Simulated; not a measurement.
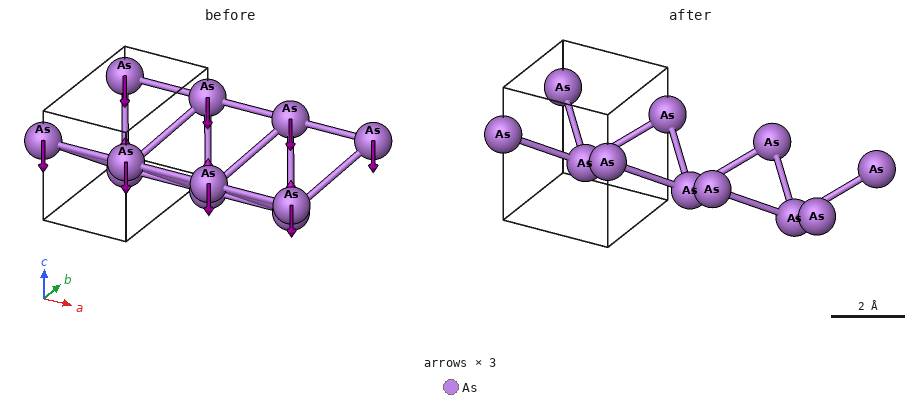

The structure of solid As (a generated structure, set up in Pmmn) before (left) and after (right) a relaxation, at one scale. The purple arrows give the displacements (the part carried along by the change of the cell is left out), 3 times their true length.

A ball-and-stick model of the cell of the calculation, repeated 3 × 1 × 1 with one cell outlined, seen from a free direction.

Method: DFT PBE, scalar-relativistic, plane waves, PAW.

Input file:
```yaml
crystal:
  lattice:
    - [2.6458966445, 0.0, 0.0]
    - [0.0, 4.540237734, 0.0]
    - [0.0, 0.0, 3.3952183276]
  atoms:
    - { symbol: As, position: [0.0, 0.0, 0.7269868144] }
    - { symbol: As, position: [0.5, 0.5, 0.2730131856] }
basis:
  ecutwfc: 420
kpoints:
  mp_grid: { grid: [20, 12, 16] }
hamiltonian:
  xc: pbe
scf:
  occupations: { method: gaussian, width: 0.1 }
output:
  forces: true
  stress: true
  eigenvalues: true
  write_density: true
  write_potential: true
  elf: true
  volumetric_format: npy
relax:
  adjacent_minimum: "off"
  f_tol: 0.01
  max_steps: 80
  cell: { stress_tol: 0.05 }
```

Command:
```bash
dft run input.yaml --threads 1 --pin off --max-ram 2560MiB --backend cpu --events-out ev --progress --plain --runs-dir out
```

> Describe what moved and what it gained.

The largest moves relative to the cell, 0.34 Å, are those of As1 and As2. As1 goes along −c. The volume changes by +12.4 %, with a 2.646 → 3.343 Å (+26.3 %), b 4.540 → 3.325 Å (−26.8 %), c 3.395 → 4.125 Å (+21.5 %). Some distances before and after: As1–As1 4.540 → 3.325 Å, As1–As1 (another image) 2.646 → 3.343 Å, As1–As2 3.216 → 3.758 Å, As1–As2 (another image) 3.046 → 2.645 Å. The space group, which depends on the tolerance, stays Pmmn (No. 59). Over 15 accepted moves (19 points after the start) the energy falls by 229 meV per atom. The largest force component goes from 0.027 to 0.00063 eV/Å. The pressure goes from −0.62 to 0.00 GPa. The line search rejected the trial steps at points 7, 16 of the run, counted from 0. At 2 points the geometry stayed and the basis and grid were re-selected for the new cell (energy shift of 24.9 meV per atom at most each time).

Run time: the PBE cell relaxation behind this (2 atoms in its input) took 21 min on one thread of Arm Neoverse N1, with a peak memory of 0.9 GiB. The host was shared with other jobs. The program was a development build.
